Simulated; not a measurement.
**Band-structure calculation of SrHfO3 (part 2 of 2)**

The same run, continued: SrHfO3 (5 atoms in the cell); DFT, HSE06, plane waves, PAW, no spin polarisation; cutoff 420 eV, 4×4×4 k-mesh, fixed occupations. The structure was built on a prototype by a generator; it need not be a known phase. The geometry comes from this level: r2SCAN (a point of a series of strains). It belongs to a series of runs on one base structure; here: epitaxial_xy strain -1.0%.

Geometry of the input (Å; fractional positions):
```
4.0769  0.0000  0.0000
0.0000  4.0769  0.0000
0.0000  0.0000  4.1362
Sr 0.0000  0.0000  0.0000
Hf 0.5000  0.5000  0.5000
O  0.5000  0.5000  0.0000
O  0.5000  0.0000  0.5000
O  0.0000  0.5000  0.5000
```

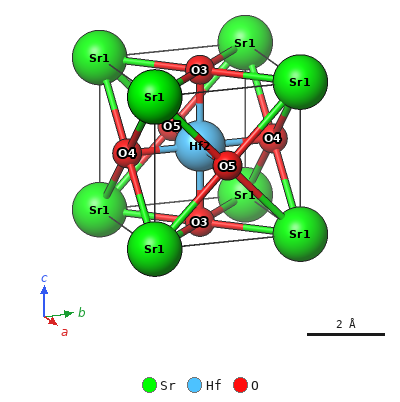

Figure 1. The structure (ball-and-stick view of the cell of the calculation, seen slightly off an axis; atoms are numbered from 1 in the order of the input).

**Output, continued**
```
  k-point 0: bands = ["-52.0768", "-25.0459", "-19.6023", "-19.6023", "-19.5774", "-8.4864", "-7.8072", "-7.7268", "-5.7620", "-5.7486", "-5.7486", "-1.8891", "-1.8891", "-1.8879", "-1.8441", "-1.8415", "-1.8415", "-1.8331", "7.8535", "7.9504", "7.9504", "9.0269", "9.0646", "9.0646", "9.8332", "9.8695", "9.8695", "15.4921", "15.4921", "15.5696", "16.4377", "16.7112"]
  k-point 1: bands = ["-52.0764", "-25.0415", "-19.6728", "-19.5982", "-19.5982", "-8.5159", "-7.7950", "-7.3598", "-5.7368", "-5.7368", "-5.5689", "-1.8874", "-1.8874", "-1.8449", "-1.8415", "-1.8379", "-1.8379", "-1.8335", "6.9890", "7.8907", "7.8907", "8.4488", "8.5711", "8.5711", "8.6943", "9.7299", "9.7299", "15.8287", "16.8177", "16.8177", "17.4483", "17.5367"]
  k-point 2: bands = ["-52.0760", "-25.0372", "-19.7647", "-19.5942", "-19.5942", "-8.6178", "-7.7827", "-6.8533", "-5.7250", "-5.7250", "-5.3961", "-1.8860", "-1.8860", "-1.8457", "-1.8339", "-1.8338", "-1.8338", "-1.7709", "5.7351", "7.7713", "7.9471", "7.9471", "8.0120", "8.0120", "8.3994", "9.6525", "9.6525", "16.1638", "18.3369", "18.4167", "18.4952", "18.4952"]
  k-point 17: bands = ["-52.0738", "-25.0128", "-19.8123", "-19.8123", "-19.7500", "-6.8306", "-6.8048", "-6.8048", "-5.9348", "-5.9348", "-5.9197", "-1.8352", "-1.8256", "-1.8252", "-1.8252", "-1.7520", "-1.7339", "-1.7339", "5.2567", "5.7467", "5.9045", "6.2866", "6.4002", "6.4002", "10.1156", "10.1156", "10.1445", "18.0454", "18.0454", "18.1210", "20.3830", "20.4263"]
```

**File bands.tsv**
```
# k_distance	band_0	band_1	band_2	band_3	band_4	band_5	band_6	band_7	band_8	band_9	band_10	band_11	band_12	band_13	band_14	band_15	band_16	band_17	band_18	band_19	band_20	band_21	band_22	band_23	band_24	band_25	band_26	band_27	band_28	band_29	band_30	band_31
# fermi_ev = 10.144540
# lock_threshold_ev = 1e-6
# [0, 0, 0] at k_distance = 0.000000
# [0, 0.5, 0] at k_distance = 0.770587
# [0.5, 0.5, 0] at k_distance = 1.541175
# [0.5, 0.5, 0.5] at k_distance = 2.300707
# levels_relative_to = fermi_ev
# free_energy_ev = -20979.464204
# largest_residual_norms_ev = 9.718e-5 5.968e-5 3.551e-4 5.465e-4 3.730e-4 3.634e-4 7.793e-4 3.736e-4 4.830e-4 2.147e-4 3.601e-4 1.717e-3 1.593e-3 1.977e-3 2.715e-3 2.661e-3 1.476e-3 2.668e-3 1.734e-3 1.268e-3 1.269e-3 1.176e-3 1.116e-3 1.118e-3 1.596e-3 2.753e-3 1.282e-3 6.549e-4 6.563e-4 6.552e-4 1.419e-3 1.402e-3
0.000000	-62.221380	-35.190391	-29.746888	-29.746888	-29.721938	-18.630960	-17.951743	-17.871368	-15.906516	-15.893117	-15.893117	-12.033671	-12.033671	-12.032483	-11.988597	-11.986061	-11.986061	-11.977633	-2.291063	-2.194133	-2.194133	-1.117681	-1.079974	-1.079974	-0.311307	-0.275020	-0.275020	5.347576	5.347576	5.425086	6.293112	6.566628
0.770587	-62.220282	-35.179876	-29.969918	-29.737189	-29.712105	-18.716362	-17.865188	-16.970839	-15.879242	-15.864827	-15.523698	-12.031421	-12.029554	-11.988180	-11.978597	-11.978264	-11.975048	-11.896836	-4.582632	-2.350864	-2.289604	-2.272455	-2.261388	-2.169999	-1.758333	-0.536807	-0.505306	5.991676	8.266983	8.447014	8.542795	8.565032
1.541175	-62.219192	-35.166494	-29.966737	-29.966737	-29.702569	-18.060778	-17.280445	-17.280445	-15.840309	-15.641022	-15.641022	-12.023038	-11.978078	-11.978078	-11.977410	-11.969616	-11.875190	-11.875190	-4.781239	-4.559377	-4.413022	-2.684953	-2.684953	-1.508689	-1.508689	-1.082346	-0.064805	8.427660	8.427660	8.526475	8.937201	10.431688
2.300707	-62.218333	-35.157317	-29.956835	-29.956835	-29.894523	-16.975146	-16.949385	-16.949385	-16.079343	-16.079343	-16.064247	-11.979712	-11.970157	-11.969694	-11.969694	-11.896554	-11.878439	-11.878439	-4.887867	-4.397851	-4.240011	-3.857899	-3.744385	-3.744385	-0.028898	-0.028898	0.000000	7.900813	7.900813	7.976474	10.238428	10.281775
```

**File rho_z.tsv**
```
# z_ang	rho[e/angstrom^3]
# format = dft-planar-average/11
# lattice	4.076881066	0.000000000	0.000000000
# lattice	0.000000000	4.076881066	0.000000000
# lattice	0.000000000	0.000000000	4.136217377
# sites	5
# site	38	0.000000000	0.000000000	0.000000000
# site	72	2.038440533	2.038440533	2.068108688
# site	8	2.038440533	2.038440533	0.000000000
# site	8	2.038440533	0.000000000	2.068108688
# site	8	0.000000000	2.038440533	2.068108688
0.000000	7.980222e-1
0.137874	7.697896e-1
0.275748	6.849452e-1
0.413622	5.557386e-1
0.551496	4.154543e-1
0.689370	2.967588e-1
0.827243	2.154669e-1
0.965117	1.775390e-1
1.102991	1.884680e-1
1.240865	2.654829e-1
1.378739	4.442560e-1
1.516613	7.705171e-1
1.654487	1.258312e0
1.792361	1.823201e0
1.930235	2.285175e0
2.068109	2.464125e0
2.205983	2.285175e0
2.343857	1.823201e0
2.481730	1.258312e0
2.619604	7.705171e-1
2.757478	4.442560e-1
2.895352	2.654829e-1
3.033226	1.884680e-1
3.171100	1.775390e-1
3.308974	2.154669e-1
3.446848	2.967588e-1
3.584722	4.154543e-1
3.722596	5.557386e-1
3.860470	6.849452e-1
3.998343	7.697896e-1
```

**File v_z.tsv**
```
# z_ang	v_es[eV]	v_tot[eV]
# format = dft-planar-average/11
# xc	hse06
# density_cutoff_ev	1680
# datasets	Sr=:simpson_from_first_knot:soft:fock:shift=0	Hf=:simpson_from_first_knot:soft:fock:shift=0	O=:simpson_from_first_knot:soft:fock:shift=0
# lattice	4.076881066	0.000000000	0.000000000
# lattice	0.000000000	4.076881066	0.000000000
# lattice	0.000000000	0.000000000	4.136217377
# sites	5
# site	38	0.000000000	0.000000000	0.000000000
# site	72	2.038440533	2.038440533	2.068108688
# site	8	2.038440533	2.038440533	0.000000000
# site	8	2.038440533	0.000000000	2.068108688
# site	8	0.000000000	2.038440533	2.068108688
0.000000	-3.042385e0	-1.271931e1
0.137874	-2.173630e0	-1.172692e1
0.275748	2.119497e-1	-9.027847e0
0.413622	3.500411e0	-5.250360e0
0.551496	6.961031e0	-1.232472e0
0.689370	9.735701e0	2.089692e0
0.827243	1.119104e1	3.960673e0
0.965117	1.170874e1	4.609829e0
1.102991	1.160105e1	4.486674e0
1.240865	1.094825e1	3.454790e0
1.378739	9.573281e0	1.233156e0
1.516613	7.104066e0	-2.208092e0
1.654487	4.466768e0	-5.814767e0
1.792361	2.350178e0	-8.756866e0
1.930235	9.201544e-1	-1.072699e1
2.068109	4.206978e-1	-1.142663e1
2.205983	9.201544e-1	-1.072699e1
2.343857	2.350178e0	-8.756866e0
2.481730	4.466768e0	-5.814767e0
2.619604	7.104066e0	-2.208092e0
2.757478	9.573281e0	1.233156e0
2.895352	1.094825e1	3.454790e0
3.033226	1.160105e1	4.486674e0
3.171100	1.170874e1	4.609829e0
3.308974	1.119104e1	3.960673e0
3.446848	9.735701e0	2.089692e0
3.584722	6.961031e0	-1.232472e0
3.722596	3.500411e0	-5.250360e0
3.860470	2.119497e-1	-9.027847e0
3.998343	-2.173630e0	-1.172692e1
```

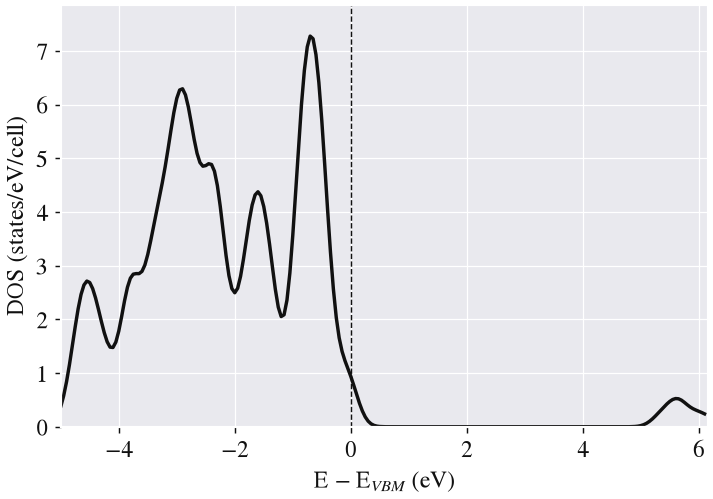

Figure 2. Density of states (the curve is built from the levels of the k mesh with Gaussians 0.4 eV wide, which also blur the band edges), with energies from the valence-band top. There is a gap of 5.35 eV on the k-point mesh. Small ripples come from the finite k-point mesh.

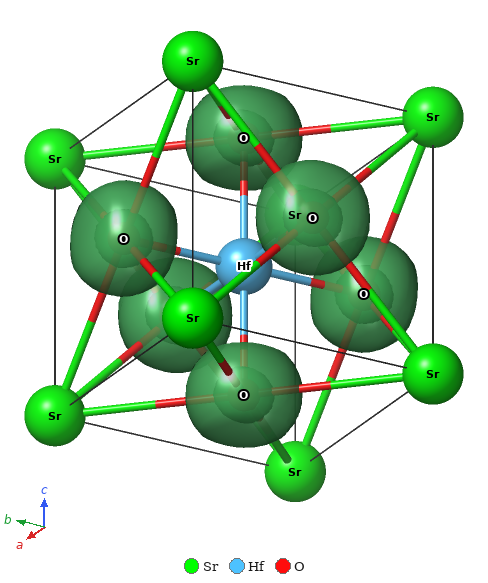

Figure 3. Isosurface of the electron localisation function at 0.75 (green), seen at an oblique angle. Core shells and regions of very low density are left out. Sticks mark near contacts. The outline is the cell set on symmetry axes. Profiles from the grid: Hf–O (2.04 Å): the ELF peaks at about 0.85 in the valence shell of O, 0.6 Å from its nucleus, and drops to about 0.15 between the two atoms. The plotted fields are those of the smooth pseudo-waves, so they aren't physical inside the PAW spheres.

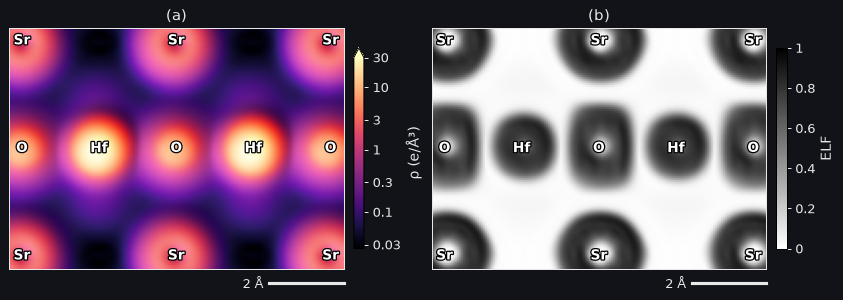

Figure 4. (a) valence charge density (pseudo); (b) electron localisation function on the (110) plane of the conventional cell. The section cuts through Sr, Hf and O sites. Hf–O (2.07 Å): the density is about 0.79 e/Å³ at the midpoint; the ELF peaks at about 0.85 in the valence shell of O, 0.6 Å from its nucleus, and drops to about 0.15 between the two atoms. Sr–O (2.88 Å): ρ is about 0.11 e/Å³ halfway; the ELF is about 0.05 at the midpoint (a closed-shell, largely ionic contact). Away from the nuclei the density in this plane falls to 0.03 e/Å³ at its lowest. The strong features right at Sr and Hf lie inside the PAW spheres (semicore, d or f shells) and say nothing about bonding.

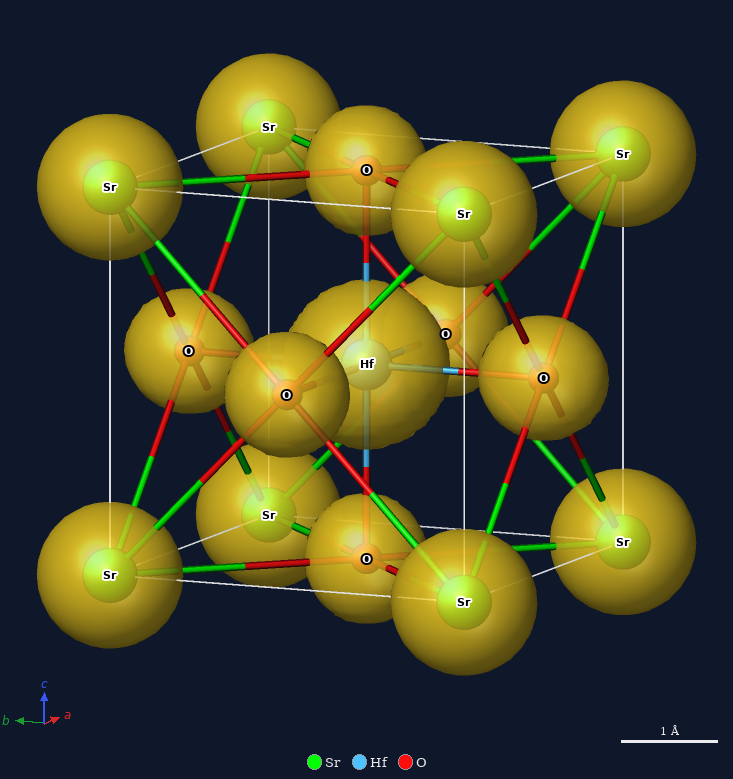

Figure 5. Isosurface of the valence pseudo-density at 1.5 e/Å³ (yellow), seen at an oblique angle. Sticks mark near contacts. The outline is the cell set on symmetry axes. At this value the density breaks into separate islands; it holds about 65 % of the electrons treated as valence (semicore included). It is pinched off along the Hf–O (2.04 Å) and Sr–O (2.88 Å) contacts. On the grid the lowest density along these lines, outside the cores, is 0.79 e/Å³ (Hf–O, 2.04 Å) and 0.11 e/Å³ (Sr–O, 2.88 Å).

The HSE06 single point behind this (5 atoms in its input) took 21 s of wall time on one NVIDIA H100 GPU, with 2 threads of AMD EPYC 7R13 (Zen 3). The host was shared, so the time is rough. The program was a development build.
